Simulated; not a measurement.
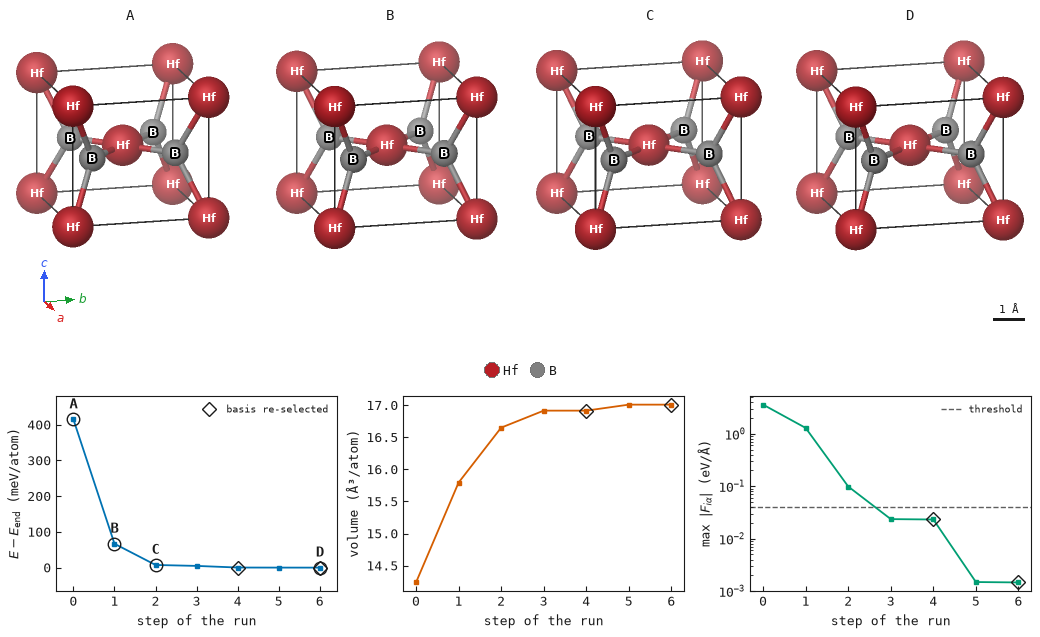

Frames of a relaxation of crystalline HfB2 (a generated structure, set up in P4/mmm) (coarse preliminary run), marked on the history of the run. The picture is a ball-and-stick view of the cell of the calculation, seen slightly off an axis.

Level of theory: DFT PBE, scalar-relativistic, plane waves, PAW. Set-up: plane-wave cutoff 420 eV; k-point mesh 4 × 4 × 4; occupations gaussian; smearing width 0.1 eV; no spin polarisation; cell and atoms relaxed; force threshold 0.04 eV/Å; at most 70 steps.

### Describe the path.

The largest moves relative to the cell, 0.16 Å, are those of B atoms. Hf stays in place. The drawn cell changes as follows: a = b 4.586 → 4.973 Å (+8.4 %), c 4.062 → 4.126 Å (+1.6 %); the volume changes by +19.5 %. Near-neighbour distances that change, for instance: B–Hf 1.983 → 2.311 Å, B–B 1.781 → 1.706 Å. Among the angles between lasting bonds that change: Hf–B–Hf 116.4° → 119.4°. The space group stays P4/mmm (No. 123). After 4 accepted moves (6 points after the start) the energy has fallen by 415 meV per atom. The largest force component goes from 3.6 to 0.0015 eV/Å. Pressure: 18.13 GPa at the start and 0.04 GPa at the end. The SCF was repeated twice at an unchanged geometry on a basis and grid sized afresh for the cell, which shifted the energy by 4.6 meV per atom at most. Energy changes below include the shifts from bases selected anew. From step 0 to 1: B atoms move most (0.09 Å), volume +10.9 %, energy −348 meV per atom. From step 1 to 2: B atoms move most (0.06 Å), volume +5.4 %, energy −59.4 meV per atom. From step 2 to 6: volume +2.2 %, energy −7.4 meV per atom.

Limits of the set-up: the k-point mesh may be coarse for a cell with partly filled bands.

Timing: a run of the PBE cell relaxation behind this (6 atoms in its input) needed 52 s on one thread of Arm Neoverse N1, with a peak memory of 0.38 GiB. The command was `dft run input.yaml --threads 1 --pin off --max-ram 2560MiB --backend cpu --events-out ev --progress --plain --runs-dir out`. The host was shared, and the program was a development build.
